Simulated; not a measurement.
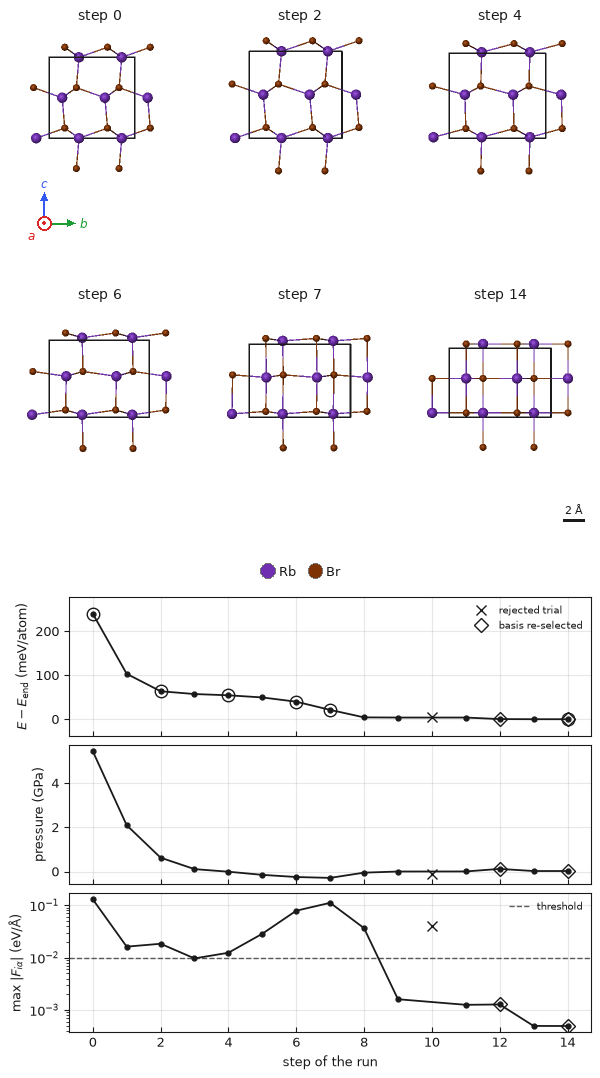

Frames of a relaxation of crystalline RbBr (built on the CdTe-36 type type), marked on the history of the run. A ball-and-stick model of the conventional cell (2 times the calculation's cell), seen along the a axis. Lengths and directions refer to the drawn axes.

The calculation used DFT, PBEsol, plane waves, PAW. Settings: plane-wave cutoff 420 eV; k-point mesh 6 × 6 × 4; occupations fermi dirac; smearing width 0.03 eV; no spin polarisation; cell and atoms relaxed; force threshold 0.01 eV/Å; at most 120 steps.

Q: Describe the path.

A: The largest moves relative to the cell, 0.45 Å, are those of Rb and Br atoms. Largest moves by element: Rb 0.45 Å, Br 0.45 Å. The volume changes by +20.2 %, with a 4.924 → 5.832 Å (+18.4 %), b 8.419 → 10.025 Å (+19.1 %), c 7.965 → 6.790 Å (−14.8 %). Among the contacts that change: Br–Rb 4.982 → 3.395 Å, Br–Rb 3.001 → 3.394 Å, Br–Rb 2.980 → 3.354 Å, Br–Rb 3.001 → 3.355 Å. New near contacts form: Br–Rb (4.98 → 3.40 Å). Bond angles that change, for instance: Br–Rb–Br 114.4° → 90.0°, Rb–Br–Rb 111.7° → 90.0°, Br–Rb–Br 106.8° → 90.0°. The space group (tolerance 0.01 Å) goes from Cmc2_1 (No. 36) to Cmcm (No. 63). Over 11 accepted moves (14 points after the start) the energy falls by 240 meV per atom. The largest force component goes from 0.13 to 0.0005 eV/Å. Pressure: 5.44 GPa at the start and 0.02 GPa at the end. The line search rejected the trial step at point 10 of the run, counted from 0. The SCF was repeated twice at an unchanged geometry on a basis and grid sized afresh for the cell, which shifted the energy by 3.5 meV per atom at most. Energy changes below include the shifts from bases selected anew. From step 0 to 2: Br atoms move most (0.02 Å), volume +26.5 %, energy −177 meV per atom. From step 2 to 4: Rb and Br atoms move most (0.13 Å), volume +5.3 %, energy −9.2 meV per atom. From step 4 to 6: Br atoms move most (0.18 Å), volume −2.9 %, energy −14.5 meV per atom. From step 6 to 7: Rb and Br atoms move most (0.10 Å), volume −3.4 %, energy −18.7 meV per atom. From step 7 to 14: Rb and Br atoms move most (0.12 Å), volume −3.9 %, energy −21.2 meV per atom.

```tsv
step	E − E(0), meV/atom	largest force component, eV/Å	pressure, GPa	volume, Å³/atom	note
0	0.00	0.1306	5.44	41.276	
1	-136.86	0.0163	2.10	47.367	
2	-176.57	0.0185	0.63	52.225	
3	-182.90	0.0097	0.11	54.742	
4	-185.75	0.0124	-0.01	55.010	
5	-190.65	0.0287	-0.15	54.613	
6	-200.29	0.0790	-0.25	53.439	
7	-218.95	0.1119	-0.29	51.623	
8	-235.99	0.0367	-0.05	49.396	
9	-236.38	0.0016	0.00	49.168	
10	-234.94	0.0398	-0.10	49.610	rejected
11	-236.38	0.0013	0.00	49.156	
12	-239.87	0.0013	0.12	49.156	same geometry, new basis
13	-240.16	0.0005	0.02	49.622	
14	-240.18	0.0005	0.02	49.622	same geometry, new basis
```

Cost: a run of the PBEsol relaxation behind this (4 atoms in its input) took 1.9 min on 2 threads of Arm Neoverse N1, with a peak memory of 0.5 GiB. The command was `dft run input.yaml --threads 2 --pin off --max-ram 2211MiB --backend cpu --events-out ev --progress --plain --runs-dir out`. The host was shared, so the time is rough. The program was a development build.
